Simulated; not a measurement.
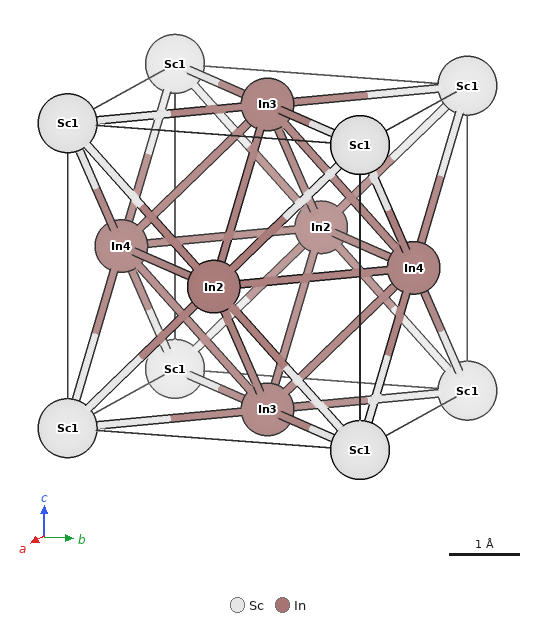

Fig. 1: The input geometry (ball-and-stick view of the cell of the calculation, seen slightly off an axis; atoms are numbered from 1 in the order of the input). Near neighbours in the crystal (not all of them lie inside the picture): Sc has 12 In at 3.15 Å; In has 8 In at 3.15 Å and 4 Sc at 3.15 Å.

**ScIn3: band-structure calculation**

System: ScIn3 (Pm-3m, 4 atoms in the cell).
Method: DFT PBE, spin-orbit coupling, plane waves, PAW.

It belongs to a series of runs on one base structure; here: spin-orbit coupling: bands, spin texture, Fermi surface. Figures and captions count atoms from 1; the log counts them from 0 in places.

## The input
```yaml
crystal:
  lattice:
    - [4.459997721, 0.0, 0.0]
    - [0.0, 4.459997721, 0.0]
    - [0.0, 0.0, 4.459997721]
  atoms:
    - { symbol: Sc, position: [0.0, 0.0, 0.0] }
    - { symbol: In, position: [0.0, 0.5, 0.5] }
    - { symbol: In, position: [0.5, 0.5, 0.0] }
    - { symbol: In, position: [0.5, 0.0, 0.5] }
basis:
  ecutwfc: 420
  ecutrho_ratio: 4
kpoints:
  mp_grid: { grid: [6, 6, 6] }
  band_path:
    path:
      - [[0.0, 0.0, 0.0], [0.0, 0.5, 0.0], [0.5, 0.5, 0.0], [0.0, 0.0, 0.0], [0.5, 0.5, 0.5], [0.0, 0.5, 0.0]]
      - [[0.5, 0.5, 0.5], [0.5, 0.5, 0.0]]
    npoints: 10
hamiltonian:
  xc: pbe
scf:
  occupations: { method: gaussian, width: 0.05 }
output:
  forces: true
  stress: true
  eigenvalues: true
  populations: true
  eigenstates:
    nscf_kmesh: { grid: [10, 10, 10] }
    de_dk: true
    e_range: [-2.5, 2.5]
  write_density: true
  write_potential: true
  elf: true
  volumetric_format: npy
magnetization:
  noncollinear: true
  spin_orbit: true
```

Machine: 8 threads of Arm Neoverse V2, 24 GiB of memory available, shared host.

Launched with:
```bash
dft run input.yaml --threads 8 --pin off --max-ram 15360MiB --backend cpu --events-out ev --progress --plain --runs-dir out
```

## Output
```
Engine: dft, aarch64-unknown-linux-gnu
Pseudopotentials: kind: paw_fr
Pseudopotential: Sc, paw_fr, valence charge 11, recommended cutoff 420 eV (normal), Sc.paw#standard-fr
Pseudopotential: In, paw_fr, valence charge 13, recommended cutoff 420 eV (normal), In.paw#standard-fr
Functional definition: PBE
  parameter kappa = 0.804
  parameter beta = 0.06672455060314922
  exchange = pbe_x(kappa = kappa, mu = beta*pi^2/3)
  correlation = pbe_c(beta = beta)
non-collinear run that drives no moment, with spin-orbit: no starting moment large enough to seed its density (crystal.atoms[].spin), no starting occupations that ask for one, no magnetisation constraint and no magnetic field, so the semilocal B_xc is pinned to zero
Crystal: 4 atoms, lattice volume = 88.716 Å³
Basis set: ecut = 420 eV, 1743 PW (Γ), exchange–correlation on 60×60×60 points (8 copies of the dense FFT grid, shifted against one another)
Bands: 60, of which v1, the nominal top of the filled ones, is band 50 counted from 1 (49 counted from 0)
Symmetry: 48 space group operations + 48 with time reversal
Magnetic group: BNS 221.93 (UNI 1595), of the structure as read, at distance tolerance 4.5e-5 Å
k-points: 20 of 216
Projection manifold: j_resolved (fully-relativistic pseudo-atomic orbitals)
Non-local potential: Sc, projectors of the file, l = 0: 3, l = 1: 4, l = 2: 6, l = 3: 2
Non-local potential: In, projectors of the file, l = 0: 2, l = 1: 4, l = 2: 4, l = 3: 4
PAW form: soft (Blöchl's): semilocal exchange-correlation on the pseudo side does not see the compensation charge
PAW one-centre angular grid: Sc, 590 points (default); XC on 183 of its mesh's 2593 points in the sphere
PAW one-centre angular grid: In, 590 points (default); XC on 64 Gauss nodes
Initial density: superposition of atomic densities (chi_scale 0.1, normalization cell, long waves kept (reshape's long-wave potential 0.00 eV rms))
Initial wavefunctions: pseudopotential atomic-orbital guess
Functional: x = pbe(κ = 0.804, μ = 0.2195149727645171), c = pbe(β = 0.06672455060314922)
SCF iter   1: F=—  HF=-18937.481236 eV  |F-HF|=—  |Δ(HF+E_count)|=         —  Δρ=5.29e-2  dr2=6.28e0  dr2_m=0.00e0 (ungated)  ethr=3.10e-3  |M|=0.00e0 ∫|m|=0.00e0 μB  |m|>n=0.0e0 m-floor=0.0e0 τ_xc=0.0e0  β_m=0.30  ⟨swp⟩=6.3  Hψ=2719  notcnv=0  defer=4
preconditioner: auto → Kerker (q_TF=auto, 2.480 Å⁻¹)  [metal: Δε(μ)=0.011 eV  Ē_g=11.655 eV  σ=0.050 eV  W_gap=0.12  n_scr=26 (ndim 8)  ℏωp=25.5 eV  f_vac=0.000  D(μ)=5.11/eV (n_scr^D=56)]
spin=Noncollinear: Kerker preconditioning applied to the charge; magnetization (m_x, m_y, m_z) channels mix plain (no charge-response kernel on spin).
SCF iter   2: F=—  HF=-18936.697461 eV  |F-HF|=—  |Δ(HF+E_count)|=   7.84e-1  Δρ=2.41e-2  dr2=1.29e0  dr2_m=0.00e0 (ungated)  ethr=3.10e-3  |M|=0.00e0 ∫|m|=0.00e0 μB  |m|>n=0.0e0 m-floor=0.0e0 τ_xc=0.0e0  β_m=0.39  ⟨swp⟩=3.5  Hψ=1128  notcnv=0  defer=60
preconditioner: auto → Resta (q_TF=auto, 2.480 Å⁻¹)  ε∞=5.3  [insulator: Δε(μ)=0.230 eV  Ē_g=12.381 eV  σ=0.050 eV  W_gap=0.88  n_scr=26 (ndim 8)  ℏωp=25.5 eV  f_vac=0.000  D(μ)=1.29/eV (n_scr^D=6)  ε∞_Penn≈5.3]
spin=Noncollinear: Resta preconditioning applied to the charge; magnetization (m_x, m_y, m_z) channels mix plain (no charge-response kernel on spin).
SCF iter   3: F=—  HF=-18936.449066 eV  |F-HF|=—  |Δ(HF+E_count)|=   2.48e-1  Δρ=1.29e-2  dr2=2.52e-1  dr2_m=0.00e0 (ungated)  ethr=2.58e-3  |M|=0.00e0 ∫|m|=0.00e0 μB  |m|>n=0.0e0 m-floor=0.0e0 τ_xc=0.0e0  β_m=0.58  ⟨swp⟩=2.5  Hψ=860  notcnv=0  defer=60
SCF iter   4: F=—  HF=-18936.391029 eV  |F-HF|=—  |Δ(HF+E_count)|=   5.80e-2  Δρ=3.46e-3  dr2=1.24e-2  dr2_m=0.00e0 (ungated)  ethr=5.03e-4  |M|=0.00e0 ∫|m|=0.00e0 μB  |m|>n=0.0e0 m-floor=0.0e0 τ_xc=0.0e0  β_m=0.64  ⟨swp⟩=3.1  Hψ=982  notcnv=0  defer=58
SCF iter   5: F=—  HF=-18936.388396 eV  |F-HF|=—  |Δ(HF+E_count)|=   2.63e-3  Δρ=1.03e-3  dr2=1.68e-3  dr2_m=0.00e0 (ungated)  ethr=2.49e-5  |M|=0.00e0 ∫|m|=0.00e0 μB  |m|>n=0.0e0 m-floor=0.0e0 τ_xc=0.0e0  β_m=0.82  ⟨swp⟩=2.5  Hψ=1079  notcnv=0  defer=64
SCF iter   6: F=—  HF=-18936.388213 eV  |F-HF|=—  |Δ(HF+E_count)|=   1.82e-4  Δρ=3.22e-4  dr2=1.70e-4  dr2_m=0.00e0 (ungated)  ethr=3.36e-6  |M|=0.00e0 ∫|m|=0.00e0 μB  |m|>n=0.0e0 m-floor=0.0e0 τ_xc=0.0e0  β_m=0.91  ⟨swp⟩=2.0  Hψ=761  notcnv=0  defer=64
SCF iter   7: F=—  HF=-18936.388190 eV  |F-HF|=—  |Δ(HF+E_count)|=   2.32e-5  Δρ=1.32e-4  dr2=2.91e-5  dr2_m=0.00e0 (ungated)  ethr=3.40e-7  |M|=0.00e0 ∫|m|=0.00e0 μB  |m|>n=0.0e0 m-floor=0.0e0 τ_xc=0.0e0  β_m=0.95  ⟨swp⟩=2.0  Hψ=622  notcnv=0  defer=64
SCF iter   8: F=—  HF=-18936.388192 eV  |F-HF|=—  |Δ(HF+E_count)|=   2.18e-6  Δρ=2.61e-5  dr2=1.21e-6  dr2_m=0.00e0 (ungated)  ethr=5.81e-8  |M|=0.00e0 ∫|m|=0.00e0 μB  |m|>n=0.0e0 m-floor=0.0e0 τ_xc=0.0e0  β_m=0.98  ⟨swp⟩=2.0  Hψ=638  notcnv=0  defer=64
SCF iter   9: F=—  HF=-18936.388188 eV  |F-HF|=—  |Δ(HF+E_count)|=   3.95e-6  Δρ=1.67e-6  dr2=4.08e-9  dr2_m=0.00e0 (ungated)  ethr=2.41e-9  |M|=0.00e0 ∫|m|=0.00e0 μB  |m|>n=0.0e0 m-floor=0.0e0 τ_xc=0.0e0  β_m=0.99  ⟨swp⟩=2.0  Hψ=1053  notcnv=0  defer=64
SCF iter  10: F=—  HF=-18936.388188 eV  |F-HF|=—  |Δ(HF+E_count)|=  9.46e-10  Δρ=1.55e-7  dr2=2.53e-11  dr2_m=0.00e0 (ungated)  ethr=8.16e-12  |M|=0.00e0 ∫|m|=0.00e0 μB  |m|>n=0.0e0 m-floor=0.0e0 τ_xc=0.0e0  β_m=0.99  ⟨swp⟩=2.0  Hψ=689  notcnv=0  defer=64
SCF iter  11: F=-18936.388188 eV  HF=-18936.388188 eV  |F-HF|=7.28e-12  |Δ(HF+E_count)|=  2.18e-11  Δρ=3.24e-8  dr2=1.58e-12  dr2_m=0.00e0 (ungated)  ethr=1.00e-12  |M|=0.00e0 ∫|m|=0.00e0 μB  |m|>n=0.0e0 m-floor=0.0e0 τ_xc=0.0e0  ⟨swp⟩=11.9  Hψ=2759  notcnv=0
SCF 1 converged in 11 iterations: F = -18936.388188 eV  dr2 = 1.58e-12
  greatest PAW one-centre occupation: 0.998 electrons in one spin orbital (limit 2), on the Sc atom at site 0 (counted from 0), in its partial waves of l = 0
```

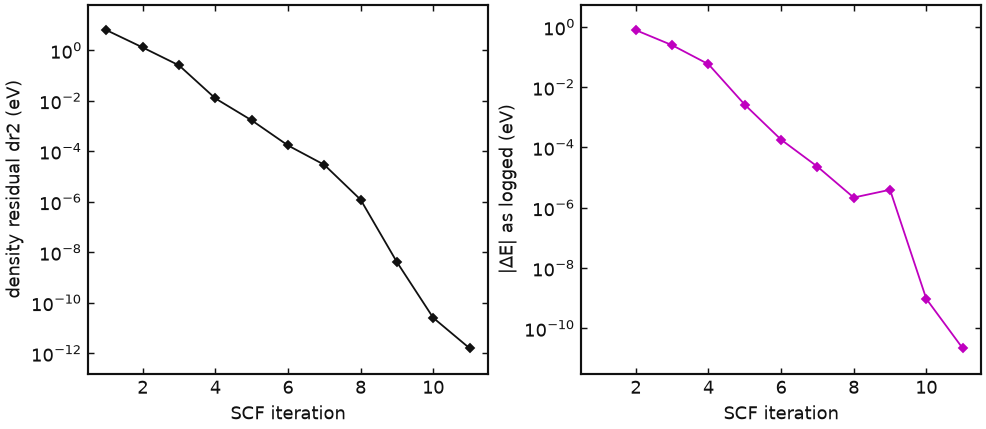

Fig. 2: Convergence of the self-consistent field: density residual dr2 and size of the energy change against the SCF iteration. The residual falls at every step.

```
NSCF: frozen V_eff on 62 k-points
NSCF: frozen V_eff on 56 k-points
SCF converged after 11 iterations
Magnetization: |M| = 0.0000 μB,  M = (+0.0000, +0.0000, +0.0000) μB
Absolute magnetization: 0.0000 μB (∫|m|)
  site 0: m = (+0.0000, +0.0000, +0.0000) μB, |m| = 0.0000 μB  (R = 1.30 Å)
  site 1: m = (+0.0000, +0.0000, +0.0000) μB, |m| = 0.0000 μB  (R = 1.30 Å)
  site 2: m = (+0.0000, +0.0000, +0.0000) μB, |m| = 0.0000 μB  (R = 1.30 Å)
  site 3: m = (+0.0000, +0.0000, +0.0000) μB, |m| = 0.0000 μB  (R = 1.30 Å)
Free energy (F): -18936.388188 eV
Harris-Foulkes:  -18936.388188 eV  (|F-HF|=7.28e-12)
Internal energy: -18936.386939 eV  (E = F + TS)
E sigma→0 (E₀):  -18936.387564 eV
Entropy (-TS):   -0.001250 eV (-0.312 meV/atom)
Fermi energy:    12.304367 eV
--- Per-component energies (eV) ---
  E_band       = -139.983097
  E_kinetic    = 993.579484
  E_local      = -3733.447889  (includes V_loc(G=0)·N_el)
  E_nonlocal   = 1182.298961
  E_hartree    = 1435.888553
  E_xc         = -754.511628
  E_vxc        = -432.508391  (∫ρ·V_xc dr)
  E_paw        = -13423.404392  (= ΣΔE_a)
  E_vpaw       = -1021.682468  (= ΣTr[D̂ρ^β])
  E_aug_tail   = 0.000087  (compensation charges beyond the density's cutoff)
  E_ewald      = -4636.790115
  E_smearing   = -0.001250  (= −TS)
  E_closure    = 0.000000  (closes the sum)
  Σ components = -18936.388188   (vs F -18936.388188, Δ=0.00e0)
--- Forces (eV/Å), atoms counted from 1 ---
  atom   1  Sc    -0.00000000     0.00000000    -0.00000000
  atom   2  In     0.00000000    -0.00000000     0.00000000
  atom   3  In     0.00000000     0.00000000     0.00000000
  atom   4  In     0.00000000    -0.00000000     0.00000000
  max |Σ_I F_I| component: 1.32e-28 eV/Å
--- Stress (GPa, compression-positive) ---
        3.285974       0.000000       0.000000
       -0.000000       3.285974       0.000000
        0.000000       0.000000       3.285974
  P = ⅓ Tr σ = 3.2860 GPa (32.860 kbar)
--- Band table (eV; the first three rows and the last of 20) ---
  k-point 0: bands = ["-37.5462", "-37.5462", "-16.5382", "-16.5382", "-16.0333", "-16.0333", "-16.0333", "-16.0333", "-2.9958", "-2.9958", "-2.9958", "-2.9958", "-2.9660", "-2.9660", "-2.9636", "-2.9636", "-2.8475", "-2.8475", "-2.8475", "-2.8475", "-2.1089", "-2.1089", "-2.1089", "-2.1089", "-2.0886", "-2.0886", "-1.9818", "-1.9818", "-1.9818", "-1.9818", "-1.9279", "-1.9279", "-1.7630", "-1.7630", "-1.6921", "-1.6921", "-1.6921", "-1.6921", "2.3738", "2.3738", "9.7642", "9.7642", "9.7642", "9.7642", "10.2791", "10.2791", "10.2791", "10.2791", "10.4422", "10.4422", "13.6773", "13.6773", "13.6773", "13.6773", "13.6846", "13.6846", "14.7911", "14.7911", "15.1926", "15.1926"]
  k-point 1: bands = ["-37.5461", "-37.5461", "-16.5392", "-16.5392", "-16.0353", "-16.0353", "-16.0334", "-16.0334", "-2.9877", "-2.9877", "-2.9701", "-2.9701", "-2.9445", "-2.9445", "-2.9423", "-2.9423", "-2.8420", "-2.8420", "-2.8382", "-2.8382", "-2.1101", "-2.1101", "-2.0948", "-2.0948", "-2.0844", "-2.0844", "-1.9862", "-1.9862", "-1.9837", "-1.9837", "-1.9493", "-1.9493", "-1.7812", "-1.7812", "-1.7333", "-1.7333", "-1.7115", "-1.7115", "2.5993", "2.5993", "8.0172", "8.0172", "9.9375", "9.9375", "10.4020", "10.4020", "10.5276", "10.5276", "11.6784", "11.6784", "13.5246", "13.5246", "13.5810", "13.5810", "13.6820", "13.6820", "14.1587", "14.1587", "15.0568", "15.0568"]
  k-point 2: bands = ["-37.5460", "-37.5460", "-16.5410", "-16.5410", "-16.0391", "-16.0391", "-16.0336", "-16.0336", "-2.9758", "-2.9758", "-2.9175", "-2.9175", "-2.8943", "-2.8943", "-2.8869", "-2.8869", "-2.8311", "-2.8311", "-2.8242", "-2.8242", "-2.1239", "-2.1239", "-2.0847", "-2.0847", "-2.0428", "-2.0428", "-2.0033", "-2.0033", "-1.9866", "-1.9866", "-1.9864", "-1.9864", "-1.8412", "-1.8412", "-1.8116", "-1.8116", "-1.7455", "-1.7455", "3.2629", "3.2629", "6.1437", "6.1437", "10.4600", "10.4600", "10.6572", "10.6572", "10.8264", "10.8264", "12.6508", "12.6508", "12.7946", "12.7946", "13.3896", "13.3896", "13.5537", "13.5537", "13.6863", "13.6863", "15.0365", "15.0365"]
  k-point 19: bands = ["-37.5454", "-37.5454", "-16.5449", "-16.5449", "-16.0408", "-16.0408", "-16.0408", "-16.0408", "-2.9414", "-2.9414", "-2.9414", "-2.9414", "-2.8820", "-2.8820", "-2.8820", "-2.8820", "-2.8464", "-2.8464", "-2.8407", "-2.8407", "-2.1877", "-2.1877", "-2.1477", "-2.1477", "-1.9880", "-1.9880", "-1.9880", "-1.9880", "-1.9724", "-1.9724", "-1.9724", "-1.9724", "-1.8928", "-1.8928", "-1.7382", "-1.7382", "-1.7382", "-1.7382", "7.4343", "7.4343", "7.4548", "7.4548", "7.4548", "7.4548", "8.1354", "8.1354", "9.2537", "9.2537", "9.2537", "9.2537", "9.4101", "9.4101", "13.6870", "13.6870", "14.1881", "14.1881", "14.1881", "14.1881", "15.0986", "15.0986"]
--- Löwdin populations: 4 sites ---
  site symbol       q [e]
     0     Sc     10.3549
     1     In     13.1904
     2     In     13.1904
     3     In     13.1904
  spilling = 0.001476 (of n_electrons = 50.000000)
--- Fermi surface from the table of eigenstates, both spin states counted (twice the sheets' area in a run without spin) ---
  How far the three rows differ hints at the mesh's error and does not bound it.
  reading                E - E_F (eV)   area (Å⁻²)  resistivity times mean free path along x, y, z (Ω·m²), under one mean free path over the surface
  by tetrahedra               -0.0168       26.926  1.1354e-15  1.1354e-15  1.1354e-15
  by the states' slopes  not read: the table lacks a row of a band that the level cuts (widen output.eigenstates.e_range, raise output.eigenstates.top_band)
  on every second point       -0.0690       21.064  1.4514e-15  1.4514e-15  1.4514e-15
```

## File populations.tsv
```
# site	symbol	l	j	q
# orbitals = lowdin
# n_electrons = 50.000000
# spilling = 0.001476
0	Sc	0_3S	0.5	1.939038
0	Sc	0_4S	0.5	0.343225
0	Sc	1_3P	0.5	1.994924
0	Sc	1_3P	1.5	3.989912
0	Sc	2_3D	1.5	0.861083
0	Sc	2_3D	2.5	1.226731
1	In	0_5S	0.5	1.123869
1	In	1_5P	0.5	0.725192
1	In	1_5P	1.5	1.364135
1	In	2_4D	1.5	3.991510
1	In	2_4D	2.5	5.985723
2	In	0_5S	0.5	1.123869
2	In	1_5P	0.5	0.725192
2	In	1_5P	1.5	1.364135
2	In	2_4D	1.5	3.991510
2	In	2_4D	2.5	5.985723
3	In	0_5S	0.5	1.123869
3	In	1_5P	0.5	0.725192
3	In	1_5P	1.5	1.364135
3	In	2_4D	1.5	3.991510
3	In	2_4D	2.5	5.985723
```

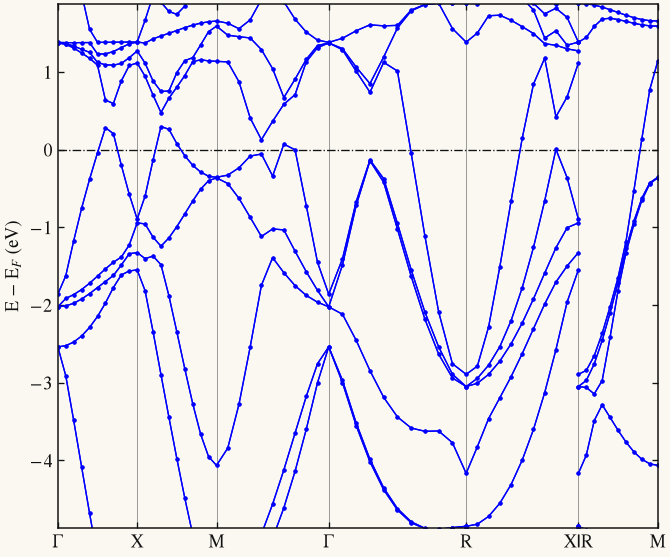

Fig. 3: Band structure along Γ–X–M–Γ–R–X|R–M, with energies from the Fermi level. Bands cross the Fermi level: a metal at this level of theory.

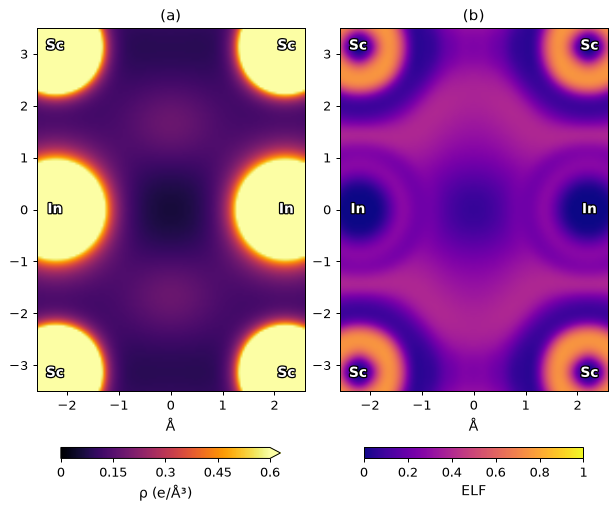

Fig. 4: (a) valence electron density; (b) ELF on the (101) plane of the conventional cell. The section cuts through Sc and In sites. Sc–In (3.15 Å): ρ is about 0.15 e/Å³ halfway; the ELF is about 0.30 at the midpoint; no shared electron pair. Away from the nuclei the density in this plane falls to 0.06 e/Å³ at its lowest. The strong features right at Sc lie inside the PAW spheres (semicore, d or f shells) and say nothing about bonding. The plotted fields are those of the smooth pseudo-waves, so they aren't physical inside the PAW spheres.

## Key numbers

```json
{"quantity": "outcome", "value": "converged"}
{"quantity": "space group (tolerance 0.01 Å)", "value": "Pm-3m (221)"}
{"quantity": "electrons treated", "value": "50"}
{"quantity": "free energy", "value": "−18936.3882 eV"}
{"quantity": "Fermi energy", "value": "12.304 eV"}
{"quantity": "gap on the k-point mesh", "value": "none (metallic)"}
{"quantity": "net moment of the cell", "value": "0.00 μB"}
{"quantity": "integrated absolute moment", "value": "0.00 μB"}
{"quantity": "pressure", "value": "3.29 GPa"}
{"quantity": "largest force (length of the vector)", "value": "under 0.001 eV/Å"}
{"quantity": "wall time", "value": "24 s (CPU time 3.1 min)"}
{"quantity": "peak memory", "value": "1.1 GiB"}
```
